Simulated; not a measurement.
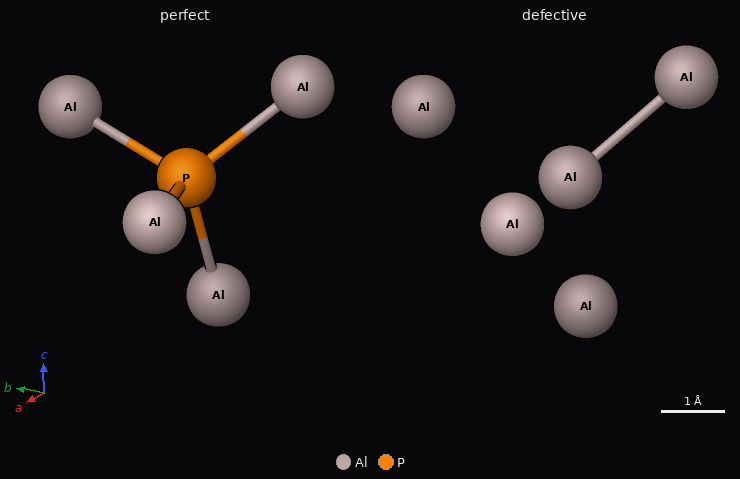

Left: perfect AlP. Right: the same region with one point defect, after relaxing the atoms in a supercell of 64 sites. The picture is a ball-and-stick view of the atoms within 3.8 Å of one point, seen from a free direction.

These are results of DFT, PBEsol, PAW, plane waves, not measurements. Settings: plane-wave cutoff 420 eV; k-point mesh 1 × 1 × 1; mesh shifted by (0.25, 0.25, 0.25); collinear spin. Fermi-Dirac smearing of 0.01 eV. A uniform background neutralises the charged cell. The axes drawn are those of the host's conventional cell.

**What kind of defect was made?**

A phosphorus atom is replaced by aluminium.

The charge state of the cell is +1.

**What does the relaxation do around it?**

In the host the P atom has 4 Al at 2.37 Å; the Al atom ends with 4 Al at 2.46 to 2.80 Å. Of the host's atoms, an aluminium atom moves furthest from its site, by 0.27 Å. The Al atom itself moves about 0.23 Å from where it was put, the exact value depending on how a shift of the host is counted. The cell's net moment is 1.00 μB.

Limits of the set-up: the cell is charged, on a uniform background, and energies carry no finite-size correction.

Cost: the PBEsol relaxation behind this (64 atoms in its input) took 4.4 s on one NVIDIA GB200 GPU, with 8 threads of Arm Neoverse V2. The command was `dft run in.yaml --threads 8 --pin off --max-ram 118750MiB --runs-dir r --events-out ev --progress --plain --backend cuda --devices 0, --max-vram 170GiB`. The machine was shared, so the time is rough. The program was a development build.
